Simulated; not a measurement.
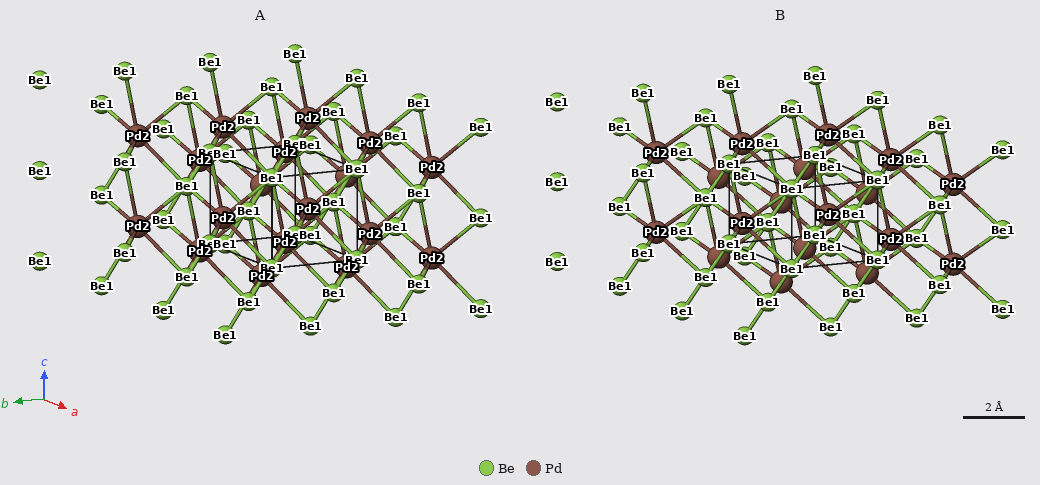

Two geometries of crystalline BePd (built on the tungsten carbide_187 type) (coarse preliminary run), drawn at one scale. One is the start of a relaxation, the other its converged end. A ball-and-stick model of the cell of the calculation, repeated 3 × 3 × 2 with one cell outlined, seen from a free direction.

Theory: DFT r2SCAN, scalar-relativistic, plane waves, PAW. (plane-wave cutoff 500 eV; k-point mesh 6 × 6 × 6; occupations gaussian; smearing width 0.1 eV; no spin polarisation; cell and atoms relaxed; force threshold 0.04 eV/Å; at most 70 steps)

Which one is relaxed?

Answer. Structure A is the relaxed one. Case: tungsten carbide type (P-6m2, No. 187). The atoms keep their places relative to the cell (all moves are under 0.005 Å). The drawn cell changes as follows: a = b 2.927 → 2.898 Å (−1.0 %), c 2.855 → 3.245 Å (+13.7 %); the volume changes by +11.5 %. Some distances before and after: Be1–Pd2 2.212 → 2.331 Å. Among the angles between lasting bonds that change: Be1–Pd2–Be1 80.4° → 88.2°, Pd2–Be1–Pd2 80.4° → 88.2°, Be1–Pd2–Be1 82.8° → 76.9°. The space group stays P-6m2 (No. 187). Over 5 accepted moves (7 points after the start) the energy falls by 144 meV per atom. All forces vanish by symmetry, so only the cell relaxes. The pressure goes from 25.50 to −0.05 GPa. The SCF was repeated twice at an unchanged geometry on a basis and grid sized afresh for the cell, which shifted the energy by 1.9 meV per atom at most. The run took 23 s on 1 thread of Arm Neoverse V1, on a shared host, peak memory 0.34 GiB.
